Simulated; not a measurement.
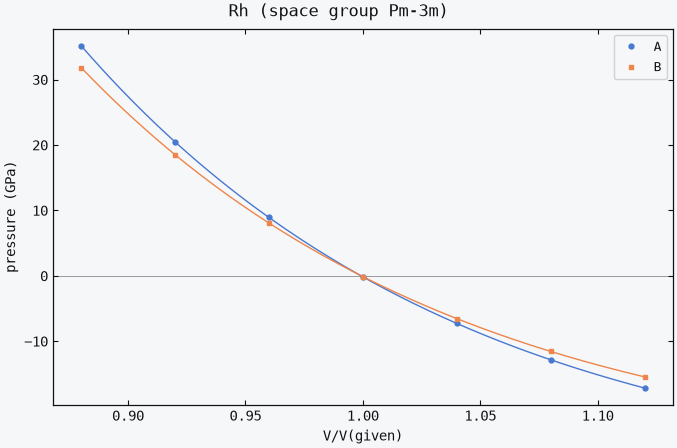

The picture above shows the pressure against V/V(given), with one curve for each functional, for Rh (space group Pm-3m). The labels are replaced by letters. In alphabetical order the cases are: PBE; r2SCAN.

How it was computed, with an electronic-structure code: plane-wave DFT, scalar-relativistic PAW made under PBE with cores redone for the functional, no dispersion; the given relaxed cell is scaled uniformly, energy at zero smearing counts from the unscaled cell, pressure at the given Fermi-Dirac smearing is positive in compression. All runs: no spin polarisation.

```csv
setting,value
smearing width,0.1 eV
k mesh,14×14×14
```

> Which letter stands for which functional?

A: r2SCAN; B: PBE.

Run times: 14 timed runs behind this needed 2.5 to 6.3 s of wall time each (median 3.8 s), on one thread of Intel Xeon Platinum 8259CL (Skylake/Cascade Lake). The hosts were shared with other jobs. The program was a development build.
